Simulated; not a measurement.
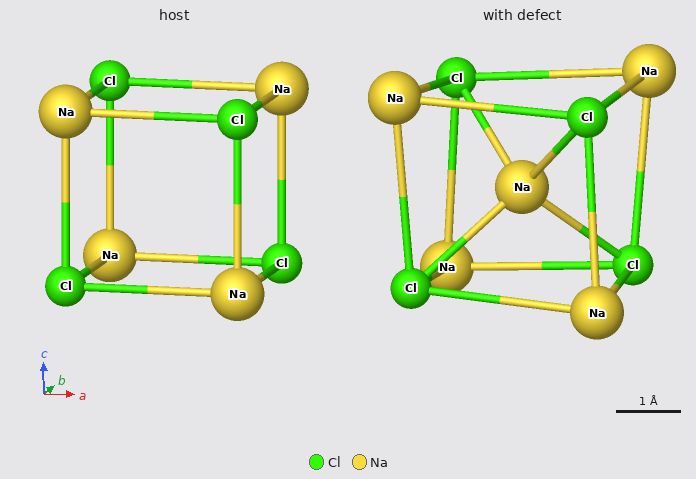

Left: perfect NaCl. Right: the same region with one point defect, after relaxing the atoms in a supercell of 64 sites. Style: ball-and-stick. Shown: the atoms within 3.8 Å of one point, slightly off an axis.

Computed with an electronic-structure code, DFT, PBEsol, PAW, plane waves. Set-up: plane-wave cutoff 420 eV; k-point mesh 1 × 1 × 1; mesh shifted by (0.25, 0.25, 0.25); no spin polarisation. Fermi-Dirac smearing of 0.01 eV. A uniform background neutralises the charged cell. The axes drawn are those of the host's conventional cell.

Q: Which defect is it?

A: An extra sodium atom is put between the host's atoms (an interstitial).

The charge state of the cell is +1.

Q: How does the lattice respond?

A: The Na atom starts at a place that has, in the undisturbed host, about 4 Na at 2.42 to 2.43 Å, 4 Cl at 2.42 to 2.43 Å around it and ends with 4 Cl at 2.49 Å, 4 Na at 2.85 Å. Of the host's atoms, a sodium atom moves furthest from its site, by 0.43 Å.

Limits of the set-up: the cell is charged, on a uniform background, and energies carry no finite-size correction.

The PBEsol relaxation behind this (65 atoms in its input) needed 3.6 s of wall time on one NVIDIA GB200 GPU, with 8 threads of Arm Neoverse V2. The machine was shared with other jobs. The program was a development build.
